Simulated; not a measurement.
```yaml
crystal:
  lattice:
    - [8.51323, 0.00494, 0.00000]
    - [-0.00407, 7.07577, 0.00000]
    - [0.00000, 0.00000, 30.21711]
  atoms:
    - { symbol: Ge, position: [0.00329, 0.01997, 0.26238] }
    - { symbol: Ge, position: [0.50328, 0.98003, 0.26712] }
    - { symbol: Ge, position: [0.24672, 0.51997, 0.26238] }
    - { symbol: Ge, position: [0.74671, 0.48003, 0.26712] }
    - { symbol: Br, position: [0.22355, 0.18369, 0.21352] }
    - { symbol: Br, position: [0.78057, 0.14718, 0.21067] }
    - { symbol: Br, position: [0.96943, 0.35282, 0.31883] }
    - { symbol: Br, position: [0.52646, 0.31631, 0.31598] }
    - { symbol: Br, position: [0.28056, 0.85282, 0.31883] }
    - { symbol: Br, position: [0.72355, 0.81630, 0.31598] }
    - { symbol: Br, position: [0.46943, 0.64718, 0.21067] }
    - { symbol: Br, position: [0.02646, 0.68370, 0.21352] }
```

A structure generated by program, which may or may not match a known phase.

Theory: DFT PBE, scalar-relativistic, plane waves, PAW.

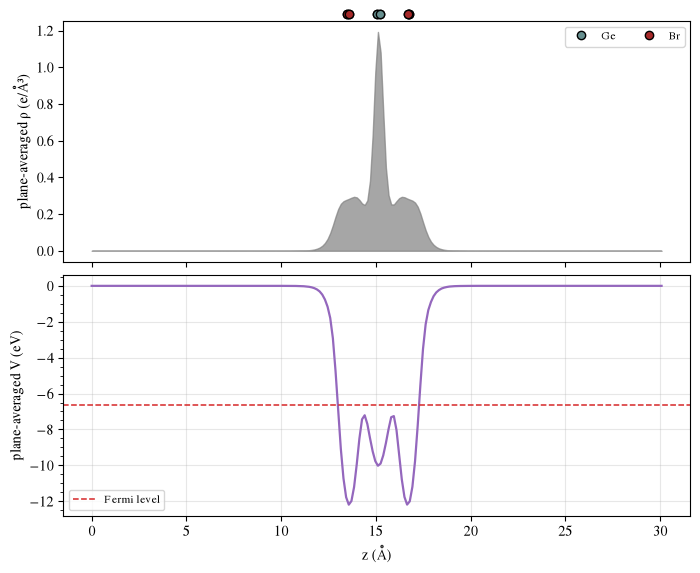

GeBr2. Plane average of the electrostatic potential (local pseudopotential plus Hartree) felt by an electron and of the valence charge density (pseudo) across the slab. Circles mark the heights of the atoms.

Core electrons are frozen (PAW), and the valence fields are smoothed inside the atomic spheres.

Question: How far above the Fermi level of the calculation is the vacuum level?

Answer: 6.6 eV. The slab has a gap, so where the Fermi level lies in it, or at its edge, is a convention, and this isn't a work function in the metallic sense.

Question: What are the slab's thickness and the vacuum gap?

Answer: The outermost nuclei are 3.3 Å apart, in 3 atomic planes; the rest of the cell's height, 26.9 Å, is vacuum.

Time and hardware: the PBE cell relaxation behind this (12 atoms in its input) took 2.3 min (wall time) on 4 threads of Intel Xeon Platinum 8375C (Ice Lake), with a peak memory of 3.2 GiB. Launch command: `dft run input.yaml --threads 4 --pin off --max-ram 8192MiB --backend cpu --events-out ev --progress --plain --runs-dir out`. The host was shared, so the time is rough. The program was a development build.
